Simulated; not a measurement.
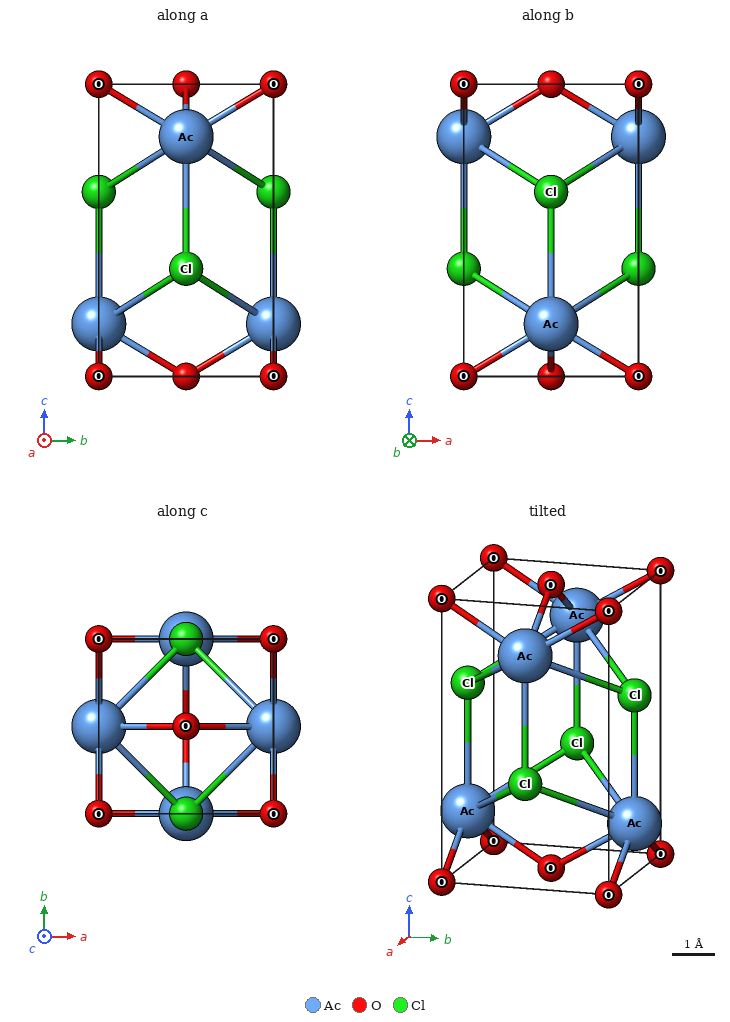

We look at a ball-and-stick model of the crystal along the a axis, along the b axis, along the c axis and slightly off an axis. The lines enclose the conventional unit cell; boundary atoms appear with their images.

Lattice parameters: a = 4.208 Å, b = 4.208 Å, c = 7.040 Å, α = 90.00°, β = 90.00°, γ = 90.00°.

> Record the structure as a table of Wyckoff sites, with free fractional coordinates to two decimals.

Space group P4/nmm:1 (No. 129).
```tsv
atom	site	x	y	z
Ac	2c	0.50	0.00	0.18
O	2a	0.00	0.00	0.00
Cl	2c	0.50	0.00	0.63
```

The model was built from a structure type known for this compound. The atoms were relaxed in a fixed cell with the program, DFT PBEsol, scalar-relativistic, plane waves, PAW.

Timing: a run of the PBEsol relaxation behind this (6 atoms in its input) took 17 s of wall time on 4 threads of Arm Neoverse V1, with a peak memory of 0.85 GiB. The host was shared, so the time is rough. The program was a development build.
